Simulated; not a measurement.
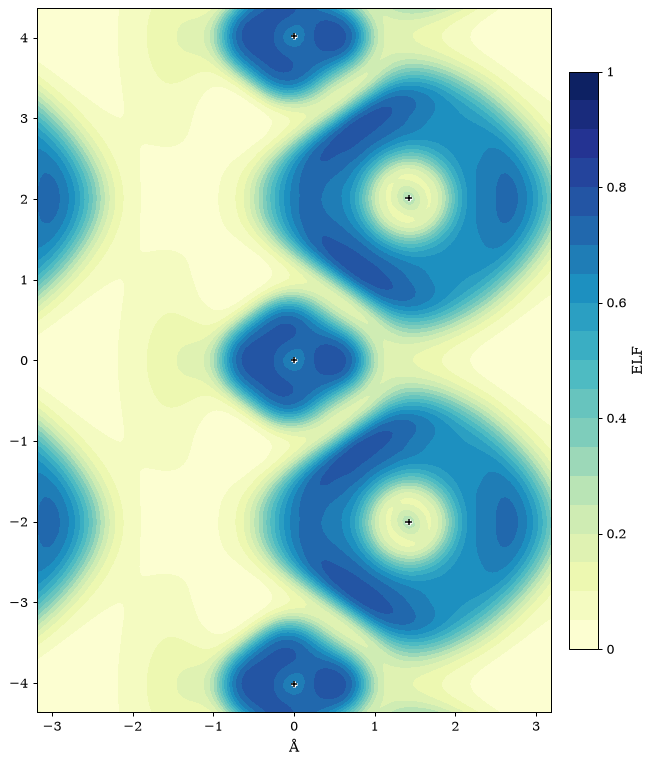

The electron localisation function on a plane through atoms (crosses mark nuclei in the plane).

All numbers below come from an electronic-structure code, DFT HSE06, scalar-relativistic, plane waves, PAW.

Candidates:
A. VAs, a = 5.68 Å, b = 5.68 Å, c = 5.68 Å, α = 90.00°, β = 90.00°, γ = 90.00°. Space group F-43m; started from the zincblende prototype, which need not be the ambient phase; computed pressure about 3 GPa in this cell; spin-polarised.
B. ZrO$_{2}$, a = 5.12 Å, b = 5.12 Å, c = 5.12 Å, α = 90.00°, β = 90.00°, γ = 90.00°. Space group Fm-3m; started from the fluorite prototype; computed pressure about −7 GPa in this cell.

### Which candidate gave the map?

Candidate A: VAs on the (011) plane of the conventional cell, which holds V and As. V–As (2.46 Å): the ELF peaks at about 0.80 between the atoms.

Of two timed runs behind this (HSE06 single point; inputs of 2 to 3 atoms), the shorter took 17 s of wall time and the longer 47 s, on 2 threads of Arm Neoverse V1 or Arm Neoverse V2. The hosts were shared, and the program was a development build.
